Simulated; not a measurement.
Given this structure, the end point of a relaxation with the program, DFT PBEsol, scalar-relativistic, plane waves, PAW; the starting structure was generated, so it need not be a known form of this composition, written in its standard cell:

```cif
data_structure
_symmetry_space_group_name_H-M 'P 1'
_symmetry_Int_Tables_number 1
_cell_length_a 7.2058
_cell_length_b 7.2058
_cell_length_c 7.2058
_cell_angle_alpha 90.000
_cell_angle_beta 90.000
_cell_angle_gamma 90.000
_cell_volume 374.15
loop_
_atom_site_label
_atom_site_type_symbol
_atom_site_fract_x
_atom_site_fract_y
_atom_site_fract_z
_atom_site_occupancy
Pb1 Pb 0.00000 0.00000 0.00000 1
Te1 Te 0.25000 0.25000 0.75000 1
Pb2 Pb 0.00000 0.50000 0.50000 1
Te2 Te 0.25000 0.75000 0.25000 1
Pb3 Pb 0.50000 0.00000 0.50000 1
Te3 Te 0.75000 0.25000 0.25000 1
Pb4 Pb 0.50000 0.50000 0.00000 1
Te4 Te 0.75000 0.75000 0.75000 1
```

Question: Predict the [110] zone-axis pattern (100 kV, kinematic, B = 0.5 Å²).

Answer: The spots form a centred rectangular net with both shortest vectors at d = 4.16 Å, 70.5° apart. They are -1 1 -1 and -1 1 1. The pattern has symmetry 2mm. The lattice centring (F) removes all reflections that break h + k = 2n, h + l = 2n.

Strongest reflections with d > 1.28 Å, one of each family (|F|² from tabulated Gaussian fits of the electron scattering factors, times a small damping for the curvature of the Ewald sphere):

```json
{"hkl": "2 -2 0", "d (Å)": "2.548", "I (strongest = 100)": "100"}
{"hkl": "1 -1 1", "d (Å)": "4.160", "I (strongest = 100)": "91"}
{"hkl": "0 0 4", "d (Å)": "1.801", "I (strongest = 100)": "54"}
{"hkl": "1 -1 3", "d (Å)": "2.173", "I (strongest = 100)": "39"}
{"hkl": "2 -2 4", "d (Å)": "1.471", "I (strongest = 100)": "35"}
{"hkl": "3 -3 1", "d (Å)": "1.653", "I (strongest = 100)": "23"}
```

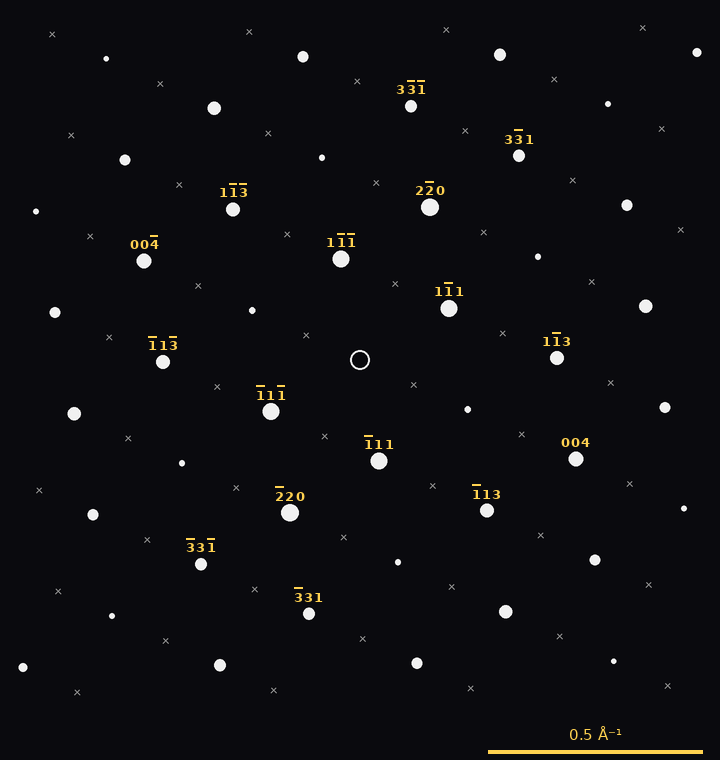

Calculated pattern, seen from the source side with [110] pointing towards the source; crosses mark the places of extinct reflections.

Cost: the PBEsol elastic-constant run behind this (2 atoms in its input) needed 62 s of wall time on 4 threads (processor not recorded). The program was a development build.
